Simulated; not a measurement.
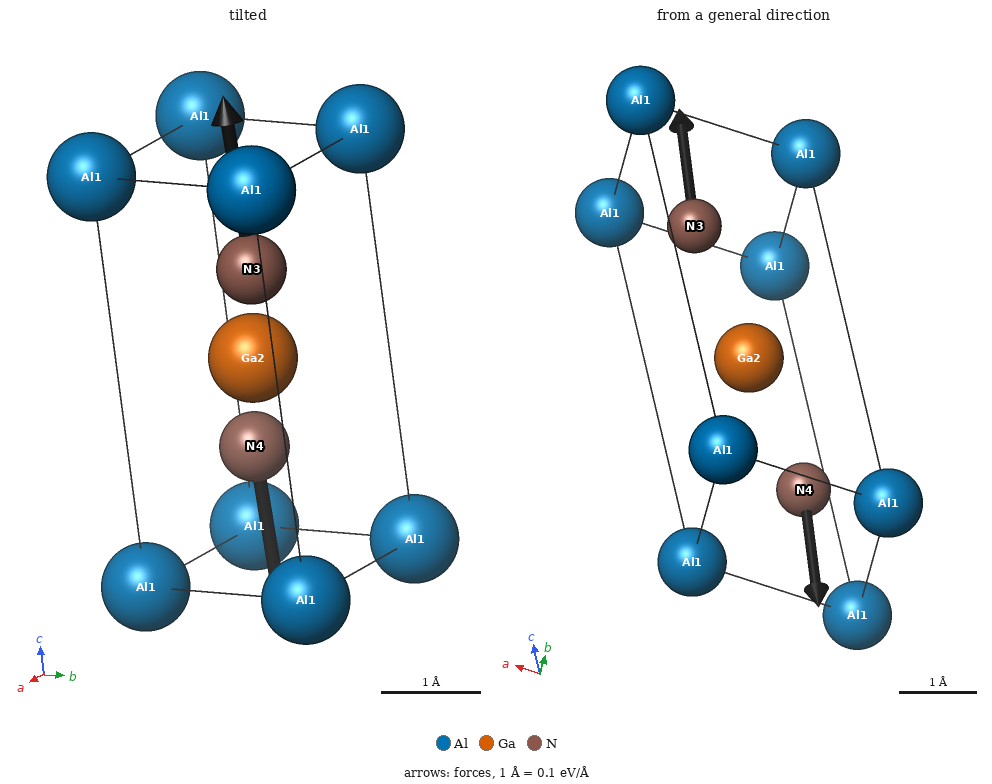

This spheres-only model is shown slightly off an axis and from a general direction. The edges of the cell (the run's own, in a reduced setting) are marked. The arrows are the computed forces on the atoms.

System: AlGaN₂. Run with DFT, PBE, plane waves, PAW and these settings: a basis cut at 420 eV, k-points about 0.26 Å⁻¹ apart, Fermi-Dirac smearing of 0.02 eV, no spin polarisation.

Judging by the arrows, is the geometry relaxed?

Answer. No. The atoms still feel forces of up to about 0.15 eV/Å, above a usual threshold of 0.01 to 0.03 eV/Å.

Which atom carries the strongest force?

Answer. N3 and N4, about 0.15 eV/Å.

Origin of the cell: a structure type filled with these elements by a generator (whether the compound takes this form wasn't checked). The cell was then strained or its atoms displaced on purpose. The program was used for an electronic-structure calculation on it.

Cost: the PBE single point behind this (4 atoms in its input) took 1.2 s on 4 threads (processor not recorded). The program was a development build.
